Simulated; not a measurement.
# Transmission past a defect: Ta wire along [110], 4 atoms a period, NO placed on top of one Ta, part 2 of 5

What does the defect do to the conductance?

DFT PBE, plane waves, PAW; relaxation of a wire's period (the session's first sound run).

So far. Step 2 (Relaxing the period): The cell's length comes to 3.156 Å with spin left out. That is -33 % against the start, more than a small adjustment. 4 contacts a cell pass between under 1.1 and over 1.27 times the sum of covalent radii, so the wire has rearranged from the shape that names it.

## Step 3: The wire at its relaxed period

This step: DFT PBE, plane waves, PAW; channels and complex bands of a perfect wire.

At the relaxed period the Bloch states of the perfect wire are found at each energy: those that move forward count the open channels, and those that decay describe how a disturbance dies away inside the wire itself. An energy step of 0.035 eV is under the 0.039 eV that the program asks for its thermal average at 300 K.

input.yaml reads:

```yaml
crystal:
  lattice:
    - [8.46, 0.0, 0.0]
    - [0.0, 9.148, 0.0]
    - [0.0, 0.0, 3.1559949191]
  atoms:
    - { symbol: Ta, position: [0.374745316, 0.384382778, 0.0] }
    - { symbol: Ta, position: [0.374745316, 0.615572897, 0.5] }
    - { symbol: Ta, position: [0.625254684, 0.384382778, 0.5] }
    - { symbol: Ta, position: [0.625254684, 0.615572897, 0.0] }
kpoints:
  mp_grid: { grid: [1, 1, 26] }
scf:
  occupations: { method: fermi_dirac, width: 0.05 }
hamiltonian:
  xc: pbe
output:
  transmission:
    e_range: [-1.26, 1.26]
    de: 0.035
    kmesh: [1, 1]
    reduced_basis: true
    leads: [[0, 0]]
basis:
  ecutwfc: "350 eV"
```

Run with:

```console
$ dft run input.yaml --threads 4 --pin off --max-ram 16384MiB --backend cpu --events-out ev --progress --plain --runs-dir out
```

Numbers of over 12 decimals in the logs are rounded to 6 here.

Output:

```text
Warning: basis.ecutwfc = 350 eV is below the records' recommended 420 eV, and the density's cutoff is lower with it unless basis.ecutrho_ratio is high enough to keep the records' density cutoff: compare with a run at a higher cutoff
[...]
Crystal: 4 atoms, lattice volume = 244.249 Å³
Basis set: ecut = 350 eV, 3615 PW (Γ)
Bands: 32, of which v1, the nominal top of the filled ones, is band 26 counted from 1 (25 counted from 0)
Symmetry: 8 space group operations
[...]
k-points: 14 of 26
[...]
SCF iter   1: F=—  HF=-39721.062027 eV  |F-HF|=—  |Δ(HF+E_count)|=         —  Δρ=6.03e-3  dr2=2.48e-1  ethr=1.77e-3  ⟨swp⟩=7.6  Hψ=2029  notcnv=0
[...]
SCF iter   8: F=-39721.040900 eV  HF=-39721.040900 eV  |F-HF|=7.72e-8  |Δ(HF+E_count)|=   6.29e-7  Δρ=4.62e-6  dr2=6.32e-8  ethr=1.92e-10  ⟨swp⟩=3.9  Hψ=1741  notcnv=0
SCF 1 converged in 8 iterations: F = -39721.040900 eV  dr2 = 6.32e-8
[...]
transmission: 4 of 24 steps passed
transmission: 8 of 24 steps passed
[...]
transmission: 24 of 24 steps passed
SCF converged after 8 iterations
Free energy (F): -39721.040900 eV
[...]
Internal energy: -39721.000926 eV  (E = F + TS)
E sigma→0 (E₀):  -39721.020913 eV
Entropy (-TS):   -0.039974 eV (-9.993 meV/atom)
Fermi energy:    3.619582 eV
[...]
--- Band table (eV; the first three rows and the last of 14) ---
  k-point 0: bands = [... 22 lower, 2.6548, 2.8120, 3.1981, 3.3836, 3.5726, 4.0318, 4.2602, 4.3876, ... 2 higher]
  k-point 1: bands = [... 22 lower, 2.6130, 2.7613, 3.2154, 3.3378, 3.6895, 4.0523, 4.2544, 4.3837, ... 2 higher]
  k-point 2: bands = [... 22 lower, 2.5009, 2.6287, 3.2140, 3.2668, 3.9588, 4.1124, 4.2526, 4.3861, ... 2 higher]
  k-point 13: bands = [... 22 lower, 2.2715, 2.2715, 3.0302, 3.0302, 4.3564, 4.3564, 5.3005, 5.3005, ... 2 higher]
--- Transmission ---
  basis      : 559 plane waves across, 4 finite elements along
  points     : 1, standing for a mesh of 1 x 1
  filling    : by the input's occupations and mesh, since the crystals that have channels conduct as metals do. If one of these is a semiconductor, that mesh has misplaced its level
  energies   : 73 from -1.260000 to 1.260000 eV about the Fermi level, 0.035000 eV apart; the leads are filled to 0.000000 eV, and channels, transmission and decay are at 0.000000 eV
  crystal 0  : Ta4, at the sites [0, 0], period 3.1560 Å: whole cells are its period
    offset         : up to 0.0000 Å between an atom of the period and one for which it stands
    filled         : 13.9 meV under the level at which it is neutral
    channels       : 3.000000e0 a spin
    conductance    : 3.1436e14 S/m² at 300 K; may be off by some 0.1 % by where its bands' edges are placed, 6.1 % from the distance to neutral
```

It took 65 s on 4 threads of Arm Neoverse V1, shared host; peak memory 1 GiB; 3.9 min of CPU time.

Numbers from this step:

```
energy at zero smearing                                  : -39721.0209 eV
channels at the energy nearest the Fermi level, one spin : 3
conductance of the lead as this run defines it           : 3.140 G₀
band gap                                                 : 0 eV
```

Open channels of the lead, one spin against energy, zero at the Fermi level:

| energy (eV) | open channels of the lead, one spin |
| --- | --- |
| -1.190 | 7 |
| -1.015 | 6 |
| -0.805 | 4 |
| -0.595 | 4 |
| -0.385 | 5 |
| -0.210 | 2 |
| 0.000 | 3 |
| 0.210 | 5 |
| 0.385 | 5 |
| 0.595 | 6 |
| 0.805 | 4 |
| 1.015 | 6 |
| 1.190 | 6 |

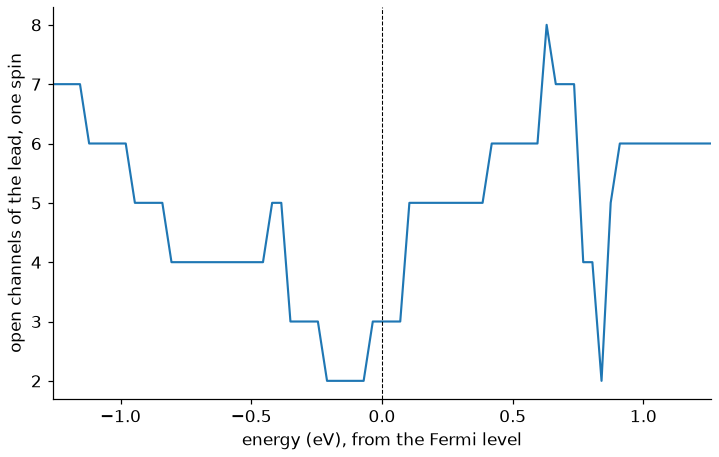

Open channels of the lead, one spin against energy.

The slowest values at each energy, most degenerate partners merged, listed up to 1.5 1/Å. Table of Im kz of the slowest decaying states by energy, zero at the Fermi level:

| energy (eV) | decay 1 (Å⁻¹) | decay 2 (Å⁻¹) | decay 3 (Å⁻¹) | decay 4 (Å⁻¹) |
| --- | --- | --- | --- | --- |
| -1.2600 | 0.161 | 0.162 | 0.518 | 0.525 |
| -1.0150 | 0.0722 | 0.184 | 0.184 | 0.438 |
| -0.7350 | 0.0874 | 0.110 | 0.162 | 0.184 |
| -0.4900 | 0.111 | 0.152 | 0.165 | 0.168 |
| -0.2450 | 0.0865 | 0.0869 | 0.135 | 0.140 |
| 0.0000 | 0.0529 | 0.0717 | 0.143 | 0.160 |
| 0.2450 | 0.0771 | 0.177 | 0.203 | 0.211 |
| 0.4900 | 0.0626 | 0.183 | 0.201 | 0.221 |
| 0.7350 | 0.0935 | 0.123 | 0.149 | 0.219 |
| 1.0150 | 0.126 | 0.178 | 0.185 | 0.221 |
| 1.2600 | 0.162 | 0.163 | 0.173 | 0.232 |

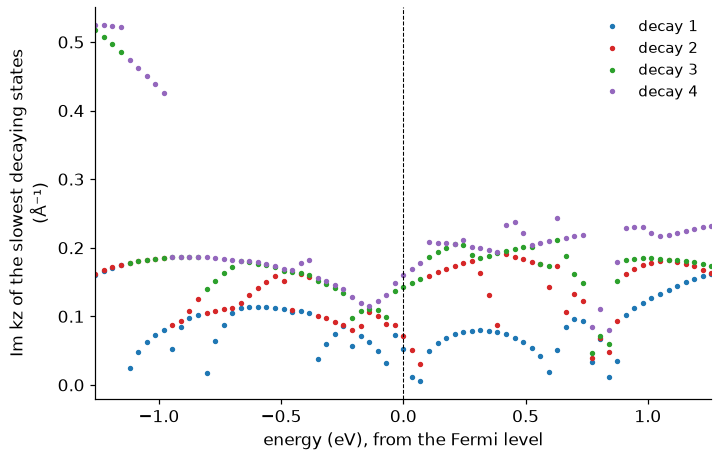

Im kz of the slowest decaying states against energy.

By hand: the program gives 3.1436 × 10^14 S/m² over the cell's cross-section of 77.39 Å² = 7.739 × 10^-19 m², so one cell conducts 2.433 × 10^-4 S. Divided by G0 = 2e²/h = 7.748 × 10^-5 S this is 3.14 G0, a resistance of 4.11 kΩ.

At the computed energy nearest the Fermi level there are 3 channels a spin, and the thermal average gives 3.14 G₀.

(Continued in part 3 of 5.)

[Logs are printed without paths, hosts, clocks, repeated set-up lines and the standing remarks that a program may print on its own settings, such as how far it seeks lower states.]

[Hosts, paths, dates, database ids (printed as entryN), source tags and the programs' standing remarks are cut or masked in the printed files.]
